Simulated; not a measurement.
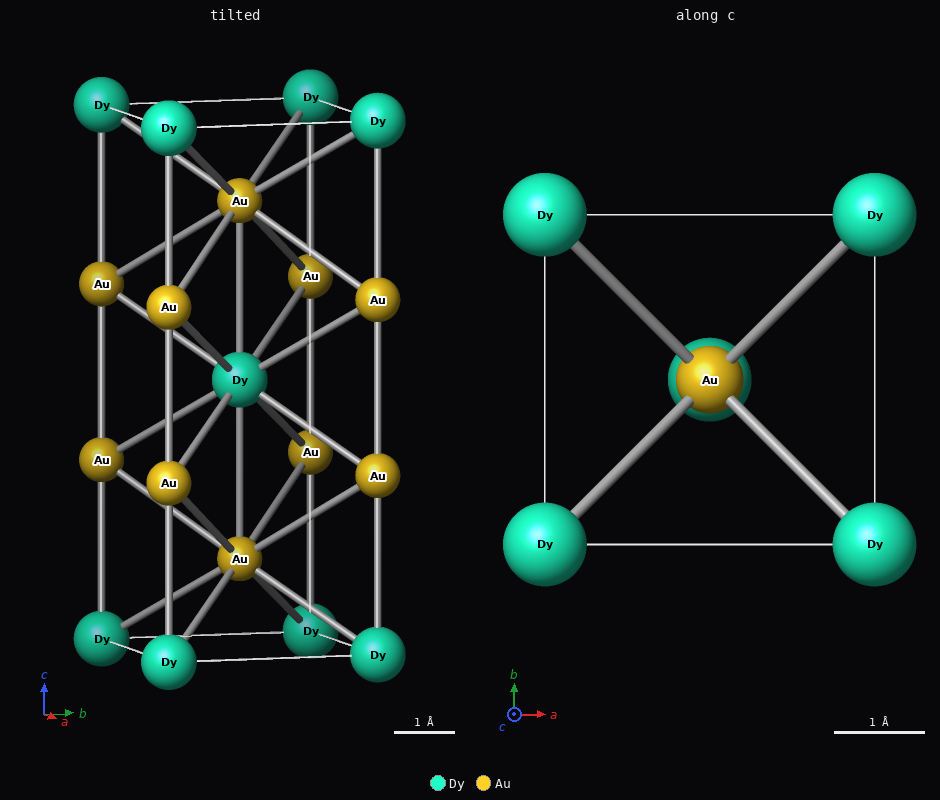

Ball-and-stick model, viewed slightly off an axis and along the c axis. Lines trace the edges of the conventional unit cell.

Edges and angles: a = 3.67 Å, b = 3.67 Å, c = 8.99 Å, α = 90.00°, β = 90.00°, γ = 90.00°.

Bonds are drawn for Au–Au up to 3.32 Å, Au–Dy up to 3.35 Å (cut-off distances).

Read off the composition.

DyAu2. The cell holds 2 Dy, 4 Au, counting shared atoms by their share.

What is the coordination of Dy?

Each Dy has ten Au at about 3.0 Å.

Is the bonded network molecular, chain-like, layered or three-dimensional?

The bonds build a three-dimensional framework.

Its origin is a structure type known for this compound. Earlier steps of the study, as a rule a relaxation of our own, may have changed the cell and positions, so they can lie some per cent off the listed ones. A calculation with the program used it as input.

The LDA+U single point behind this (3 atoms in its input) needed 82 s of wall time on 4 threads of Arm Neoverse V1, with a peak memory of 1.4 GiB. The host was shared, so the time is rough. The program was a development build.
